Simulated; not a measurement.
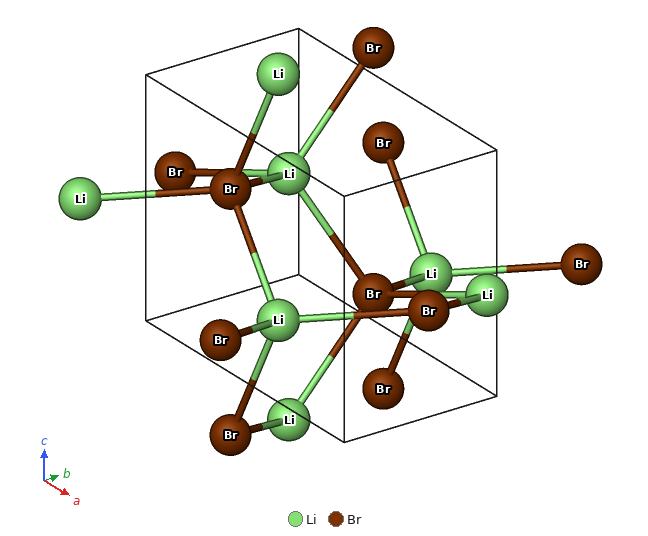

Figure: ball-and-stick view slightly off an axis. The frame is the conventional unit cell; atoms at its boundary are shown with their periodic copies. Every bond is drawn to its end, so some atoms lie outside the box.

LiBr, space group P2_1 (No. 4), a = 4.059 Å, b = 6.687 Å, c = 4.159 Å, α = 90.00°, β = 117.62°, γ = 90.00°. The initial geometry was a structure type filled with these elements by a generator (whether the compound takes this form wasn't checked). The cell was then strained or its atoms displaced on purpose. A calculation with the program used it as input.

This one geometry was computed with an electronic-structure code (DFT, plane waves, PAW) at three levels of theory: r2SCAN, HSE06 and PBE. It was relaxed with r2SCAN and then strained.

Question: How does the band gap change with the level of theory?

Answer: PBE: a gap of 4.94 eV, direct; r2SCAN: a gap of 5.61 eV, direct; HSE06: a gap of 6.12 eV, direct.

Question: Collect the results in a table.

Answer:
| level | cutoff (eV) | k-mesh of the run's cell | gap (eV) | pressure (GPa) |
| --- | --- | --- | --- | --- |
| r2SCAN | 500 | 12×12×4 | 5.61 | 0.0 |
| HSE06 | 420 | 6×6×4 | 6.12 | 0.1 |
| PBE | 420 | 12×12×4 | 4.94 | 0.5 |

Gaps are taken on the k-mesh or band path of each run.

Wall time of the runs with 4 atoms in the input: PBE single point, 5.2 s; r2SCAN single point, 10 s; HSE06 single point, 75 s. They ran on 4 threads (processor not recorded). Launch command: `dft run input.yaml --threads 4 --pin off --max-ram 3686MiB --backend cpu --events-out ev --progress --plain --runs-dir out`. This isn't a like-for-like benchmark. The program was a development build.
